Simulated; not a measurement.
The input:

```
crystal:
  lattice:
    - [4.2317696784, 0.0, -0.0004100444]
    - [0.0, 5.283526954, 0.0]
    - [-0.0068849687, 0.0, 4.5954243417]
  atoms:
    - { symbol: Be, position: [0.1444272958, 0.1202274556, 0.7573316551] }
    - { symbol: Be, position: [0.5, 0.8193557047, 0.0] }
    - { symbol: Be, position: [0.8555727042, 0.1202274556, 0.2426683449] }
    - { symbol: Be, position: [0.0, 0.5131158589, 0.0] }
    - { symbol: H, position: [0.4401140496, 0.9856752095, 0.7531893644] }
    - { symbol: H, position: [0.0, 0.0109638236, 0.0] }
    - { symbol: H, position: [0.0, 0.0212218239, 0.5] }
    - { symbol: H, position: [0.162357365, 0.3892925064, 0.7588532443] }
    - { symbol: H, position: [0.5598859504, 0.9856752095, 0.2468106356] }
    - { symbol: H, position: [0.2565508465, 0.6557606078, 0.1298464632] }
    - { symbol: H, position: [0.7434491535, 0.6557606078, 0.8701535368] }
    - { symbol: H, position: [0.837642635, 0.3892925064, 0.2411467557] }
basis:
  ecutwfc: 420
kpoints:
  mp_grid: { grid: [6, 4, 6] }
  band_path:
    path:
      - [0.0, 0.0, 0.0]
      - [0.0, 0.5, 0.0]
      - [0.0, 0.5, 0.5]
      - [0.0, 0.0, 0.5]
      - [0.0, 0.0, 0.0]
      - [-0.5, 0.0, 0.5]
      - [-0.5, 0.5, 0.5]
      - [0.0, 0.5, 0.0]
      - [-0.5, 0.5, 0.0]
      - [-0.5, 0.0, 0.0]
      - [0.0, 0.0, 0.0]
    npoints: 10
hamiltonian:
  xc: pbe
scf:
  occupations: { method: gaussian, width: 0.02 }
  n_extra_bands: 30
output:
  forces: true
  stress: true
  eigenvalues: true
  populations: true
  dos: { projected: true, de: 0.02, nscf_kmesh: { grid: [9, 6, 9] } }
  bader: false
  write_density: true
  write_potential: true
  elf: true
  volumetric_format: npy
```

Run as:
```bash
dft run input.yaml --threads 1 --pin off --max-ram 2560MiB --backend cpu --events-out ev --progress --plain --runs-dir out
```

What does the calculation give for the electronic structure? The path is Γ–Z–D–B–Γ–A–E–Z–C2–Y2–Γ.

An insulator. The gap along this path is 4.20 eV and indirect, from the valence-band top at C2 to the conduction-band bottom at Y2; the smallest direct gap is 5.07 eV, at C2. The top valence level at C2 is a single band, not degenerate (spin aside). The top valence band spans 1.4 eV and the lowest conduction band 1.8 eV. The direct gaps are 6.40 eV at A, 5.71 eV at D and 5.56 eV at Z.

The structure is an invented one, so it need not be a known or stable phase.

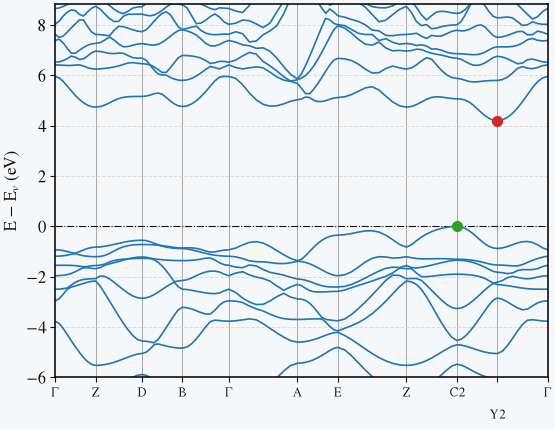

Band structure. Energies are counted from the top of the valence band. The path runs straight from each named point to the next.

The PBE single point behind this (12 atoms in its input) needed 72 s on one thread of Arm Neoverse V2, with a peak memory of 0.57 GiB. The host was shared, so the time is rough. The program was a development build.
